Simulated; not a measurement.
Cu3Cl2

```
CELL_PARAMETERS angstrom
3.52924 0.00000 0.00000
-1.76462 3.05642 0.00000
0.00000 0.00000 9.40848
ATOMIC_POSITIONS crystal
Cu 0.00000 0.00000 0.00000
Cu 0.33333 0.66667 0.84974
Cu 0.66667 0.33333 0.15026
Cl 0.33333 0.66667 0.27973
Cl 0.66667 0.33333 0.72027
```

Space group P-3m1; started from the A-type sesquioxide_164 prototype, which need not be the ambient phase; computed without spin polarisation.

Theory: DFT PBE, scalar-relativistic, plane waves, PAW.

Q: Predict the valence pseudo-density and electron localisation function between the atoms.

A: Cu–Cl (2.37 Å): the density is about 0.44 e/Å³ at the midpoint; the ELF peaks at about 0.85 in the valence shell of Cl, 0.7 Å from its nucleus, and is about 0.35 at the midpoint.

Q: Does the calculation make it a metal, or give it a gap?

A: It has no gap at the Fermi level in this calculation; for some compounds with open d or f shells that is a failure of the functional, or of the magnetic order tried, and not a property.

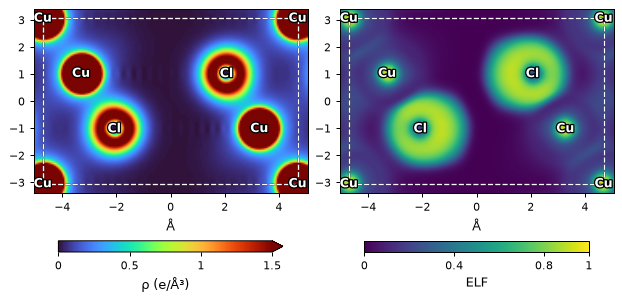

Computed valence pseudo-density and electron localisation function on the (110) plane of the conventional cell, in this order. 

Core electrons are frozen (PAW), and the valence fields are smoothed inside the atomic spheres.

The PBE cell relaxation behind this (5 atoms in its input) took 12 min on one thread of Intel Xeon Platinum 8488C (Sapphire Rapids), with a peak memory of 0.62 GiB. Launch command: `dft run input.yaml --threads 1 --pin off --max-ram 2560MiB --backend cpu --events-out ev --progress --plain --runs-dir out`. The host was shared, so the time is rough. The program was a development build.
